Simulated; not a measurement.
Input of the run:

```
crystal:
  lattice:
    - [4.030252, 0.0, 0.0]
    - [-2.015126, 3.490307, 0.0]
    - [-2.015126, 1.163436, 7.582283]
  atoms:
    - { symbol: "Y", position: [0.5, 0.5, 0.5] }
    - { symbol: K, position: [0.0, 0.0, 0.0] }
    - { symbol: S, position: [0.2309, 0.7691, 0.6927] }
    - { symbol: S, position: [0.7691, 0.2309, 0.3073] }
  symmetry: { tolerance: 0.0003 }
kpoints:
  mp_grid: { grid: [7, 7, 4], shift: [0, 0, 0] }
  band_path:
    path:
      - [0.6823628, -0.3647256, -0.1823628]
      - [0.5, 0.0, 0.0]
      - [0.0, 0.0, 0.0]
      - [0.6823628, -0.3411814, -0.3411814]
    npoints: 17
magnetization:
  spin_polarized: false
scf:
  occupations: { method: cold, width: 0.0558 }
  lower_state_search: "off"
  max_iter: 200
hamiltonian:
  pseudopotentials: { kind: paw }
  xc: pbe
basis:
  ecutwfc: 420
  fft_grid_basis: typed
output:
  forces: true
  stress: true
  eigenvalues: true
  bader: true
  populations: true
  elf: true
  write_potential: true
  volumetric_format: npy
  dos:
    e_range: [-12, 8]
    de: 0.05
    projected: { site_lists: { K: [K], S: [S], "Y": ["Y"] } }
checkpoint:
  read: saved_state
```

What will the band structure and density of states look like? The path is H0–L–Γ–S0.

The material is gapped. The gap along this path is 2.77 eV and indirect, from the valence-band top at Γ to the conduction-band bottom at L; the smallest direct gap is 3.33 eV, at Γ. Points of the k mesh off the path narrow it to 2.44 eV. Two bands meet at the valence-band top at Γ: it is doubly degenerate (spin aside). The top valence band spans 1.1 eV and the lowest conduction band 1.0 eV. The direct gaps are 3.33 eV at Γ, 3.54 eV at L and 4.72 eV at H0.

The structure was built from a prototype or by substitution, so it need not be a known phase. The atoms aren't at rest in this cell (largest force 0.4 eV/Å), so the relaxed material can differ.

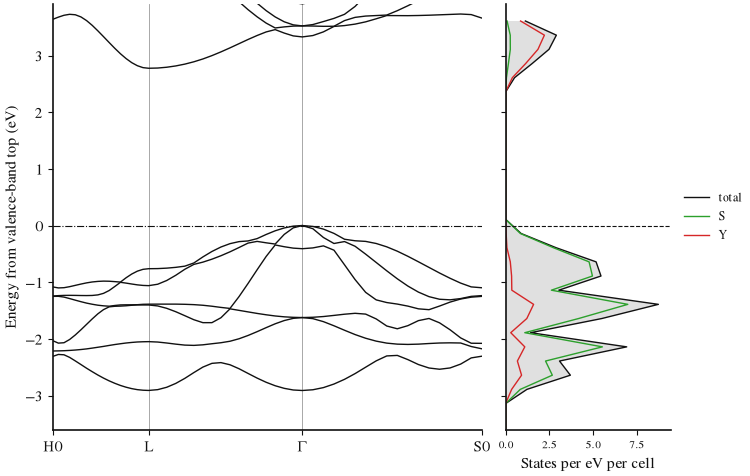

Band structure and density of states. Energies are counted from the top of the valence band. The partial curves are projected on Löwdin-orthogonalised atomic shells.

The picture comes from a calculation with the program.

Time and hardware: the run behind this (4 atoms in its input) took 34 s of wall time on one thread (processor not recorded). The program was a development build.
